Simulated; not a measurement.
## Electronic structure of CuO in real space

```
CELL_PARAMETERS angstrom
2.81021 0.00000 0.00000
-1.40510 2.43371 0.00000
0.00000 0.00000 15.78422
ATOMIC_POSITIONS crystal
Cu 0.00000 0.00000 0.00000
Cu 0.66667 0.33333 0.33333
Cu 0.33333 0.66667 0.66667
Cu 0.33333 0.66667 0.16667
Cu 0.00000 0.00000 0.50000
Cu 0.66667 0.33333 0.83333
O 0.00000 0.00000 0.10616
O 0.66667 0.33333 0.43950
O 0.33333 0.66667 0.77283
O 0.66667 0.33333 0.22717
O 0.33333 0.66667 0.56050
O 0.00000 0.00000 0.89384
```

Space group R-3m; started from the delafossite prototype, which need not be the ambient phase; not relaxed (largest force 0.6 eV/Å); computed pressure about 56 GPa in this cell; spin-polarised.

These are results of DFT PBE, scalar-relativistic, plane waves, PAW, not measurements.

Core electrons are frozen (PAW), and the valence fields are smoothed inside the atomic spheres.

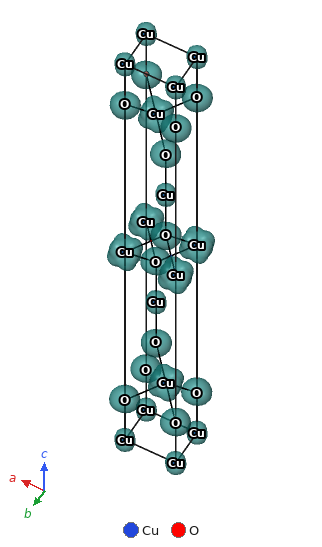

Figure 1. Isosurfaces of the spin density (up minus down) at +0.1 (teal) and −0.1 e/Å³ (pink), seen at an oblique angle. Sticks mark near contacts.

### Describe the spin distribution.

The largest spin moments sit on Cu: +0.6 μB (×3) in one cell of 12 atoms, with smaller moments on other sites: Cu (up to +0.11 μB) and O (up to +0.21 μB): parallel moments (a ferromagnetic arrangement) in this solution. The cell of the calculation (4 atoms) carries 1.2 μB of net spin moment. Only one sign reaches the isovalue.

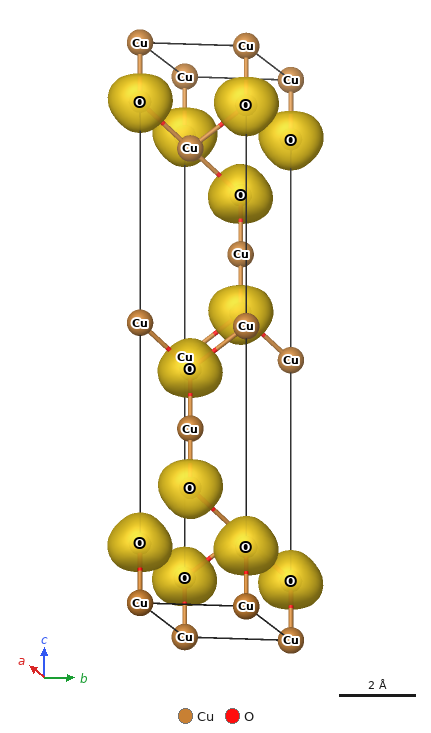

Figure 2. Isosurface of the electron localisation function at 0.6 (yellow), seen at an oblique angle. Core shells and regions of very low density are left out. Sticks mark near contacts.

### Describe the localisation domains.

At this value the surface marks out six regions wrapped around O (the valence shell of each), counted in one cell of 12 atoms. Regions shared between cells count once. Profiles from the grid: Cu–O (1.68 Å): the ELF peaks at about 0.85 in the valence shell of O, 0.5 Å from its nucleus, and is about 0.30 at the midpoint; no shared electron pair shows on this line. Cu–O (1.88 Å): the ELF peaks at about 0.85 in the valence shell of O, 0.6 Å from its nucleus, and is about 0.20 at the midpoint: no localised pair shows between them.

### Metal or insulator at this level of theory?

It has no gap at the Fermi level in this calculation; for some compounds with open d or f shells that is a failure of the functional, or of the magnetic order tried, and not a property.

Cost: the PBE single point behind this (4 atoms in its input) took 3.5 min (wall time) on one thread of Arm Neoverse V1, with a peak memory of 1 GiB. Launch command: `dft run input.yaml --threads 1 --pin off --max-ram 2560MiB --backend cpu --events-out ev --progress --plain --runs-dir out`. The host was shared, so the time is rough. The program was a development build.
